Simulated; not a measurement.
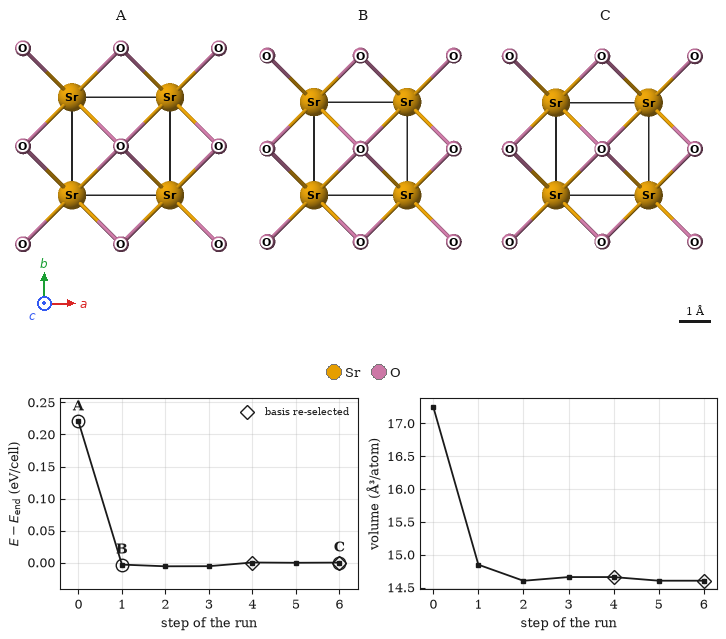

Frames of a relaxation of solid SrO (built on the CsCl-221 type type), marked on the history of the run. Style: ball-and-stick. Shown: the cell of the calculation, along the c axis.

Computed with DFT, PBEsol, plane waves, PAW.

Input
```yaml
crystal:
  lattice:
    - [3.25536472, 0.0, 0.0]
    - [0.0, 3.25536472, 0.0]
    - [0.0, 0.0, 3.25536472]
  atoms:
    - { symbol: Sr, position: [0.0, 0.0, 0.0] }
    - { symbol: O, position: [0.5, 0.5, 0.5] }
kpoints:
  mp_grid: { grid: [6, 6, 6] }
hamiltonian:
  xc: pbesol
scf:
  occupations: { method: fermi_dirac, width: 0.03 }
relax:
  f_tol: 0.01
  cell: {}
  max_steps: 120
```

Run as
```bash
dft run input.yaml --threads 2 --pin off --max-ram 2211MiB --backend cpu --events-out ev --progress --plain --runs-dir out
```

Question: Describe the path.

Answer: No atom moves by more than 0.005 Å relative to the cell. Cell: a = b = c 3.255 → 3.080 Å (−5.4 %). Volume −15.3 %. Among the contacts that change: Sr1–Sr1 3.255 → 3.080 Å, Sr1–O2 2.819 → 2.667 Å. The space group stays Pm-3m (No. 221). The energy falls by 0.220 eV per cell of the calculation in 4 accepted moves (6 points after the start). All forces vanish by symmetry, so only the cell relaxes. Pressure: −11.44 GPa at the start and 0.00 GPa at the end. The SCF was repeated twice at an unchanged geometry on a basis and grid sized afresh for the cell, which shifted the energy by 5.8 meV per cell of the calculation at most. The run took 3.3 s on 2 threads of Arm Neoverse V1, on a shared host, peak memory 0.27 GiB. Energy changes below include the shifts from bases selected anew. From step 0 to 1: volume −13.9 %, energy −0.223 eV per cell of the calculation. From step 1 to 6: volume −1.6 %, energy +3.1 meV per cell of the calculation.

```csv
step,"E − E(0), meV/atom","pressure, GPa","volume, Å³/atom",note
0,0.00,-11.44,17.249,
1,-111.70,-1.23,14.847,
2,-113.03,0.39,14.603,
3,-112.94,0.00,14.659,
4,-110.06,-0.38,14.659,"same geometry, new basis"
5,-110.28,0.01,14.604,
6,-110.13,0.00,14.604,"same geometry, new basis"
```
